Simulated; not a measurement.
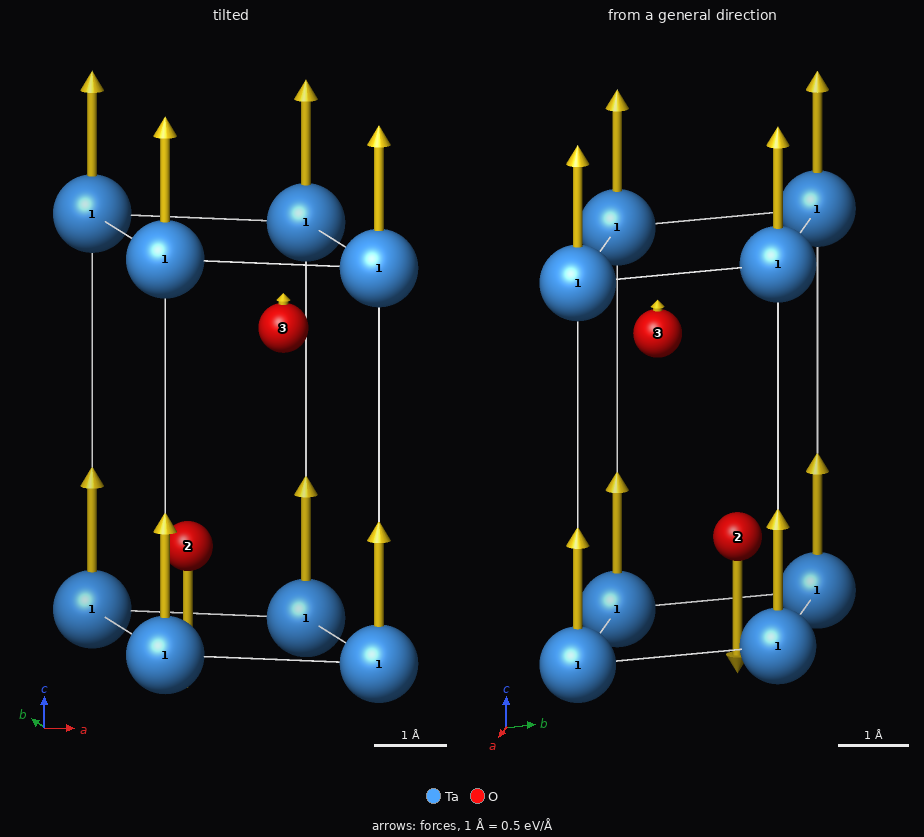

Spheres-only representation of a periodic structure, projected slightly off an axis and from a general direction. The outline marks the simulation cell. The arrows are the computed forces on the atoms.

System: TaO₂. Results below were computed with DFT PBE, scalar-relativistic, plane waves, PAW; the settings were a cutoff energy of 420 eV, a 12×12×6 grid in reciprocal space, Gaussian smearing of 0.05 eV, collinear spins.

### Is the structure at rest?

No. The atoms still feel forces of up to about 0.86 eV/Å, far above a usual threshold of 0.01 to 0.03 eV/Å.

The model was built from a structure type filled with these elements by a generator (whether the compound takes this form wasn't checked). The cell was then strained or its atoms displaced on purpose. It went into a calculation with the program.

The PBE single point behind this (3 atoms in its input) took 10 s of wall time on 2 threads of Arm Neoverse V2, with a peak memory of 0.42 GiB. The host was shared, and the program was a development build.
